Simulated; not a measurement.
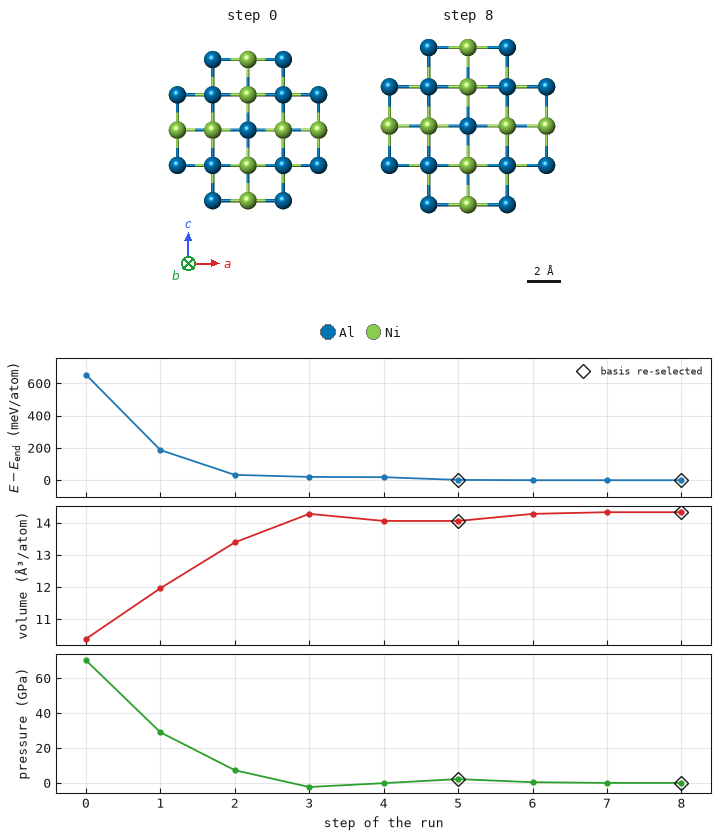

First and last geometry of a relaxation of solid AlNi (a generated structure, set up in Fm-3m) (coarse preliminary run), with the history of the run. Style: ball-and-stick. Shown: the conventional cell (4 times the calculation's cell), along the b axis. Lengths and directions refer to the drawn axes.

All numbers below come from DFT PBE, scalar-relativistic, plane waves, PAW.

The input:
```yaml
crystal:
  lattice:
    - [0.0, 2.18205451, 2.18205451]
    - [2.18205451, 0.0, 2.18205451]
    - [2.18205451, 2.18205451, 0.0]
  atoms:
    - { symbol: Al, position: [0.5, 0.5, 0.5] }
    - { symbol: Ni, position: [0.0, 0.0, 0.0], spin: 2.0 }
basis:
  ecutwfc: 420
kpoints:
  mp_grid: { grid: [6, 6, 6] }
hamiltonian:
  xc: pbe
scf:
  occupations: { method: gaussian, width: 0.1 }
  lower_state_search: "off"
output:
  forces: true
  stress: true
  eigenvalues: true
  populations: true
magnetization:
  spin_polarized: true
relax:
  adjacent_minimum: "off"
  f_tol: 0.04
  max_steps: 70
  cell: { stress_tol: 0.4 }
```

Launched with:
```bash
dft run input.yaml --threads 1 --pin off --max-ram 2560MiB --backend cpu --events-out ev --progress --plain --runs-dir out
```

**What do the curves and the structures tell?**

It converged. No atom moves by more than 0.005 Å relative to the cell. The drawn cell changes as follows: a = b = c 4.364 → 4.858 Å (+11.3 %); the volume changes by +37.9 %. Near-neighbour distances that change, for instance: Al1–Ni2 2.182 → 2.429 Å. The space group stays Fm-3m (No. 225). After 6 accepted moves (8 points after the start) the energy has fallen by 654 meV per atom. All forces vanish by symmetry, so only the cell relaxes. Pressure: 70.29 GPa at the start and 0.04 GPa at the end. At 2 points the geometry stayed and the basis and grid were re-selected for the new cell (energy shift of 16.9 meV per atom at most each time). The program noted that the starting moments weren't kept. Cost: 12 s on 1 thread of Intel(R) Xeon(R) Processor @ 2.70GHz (shared host), peak memory 0.31 GiB.
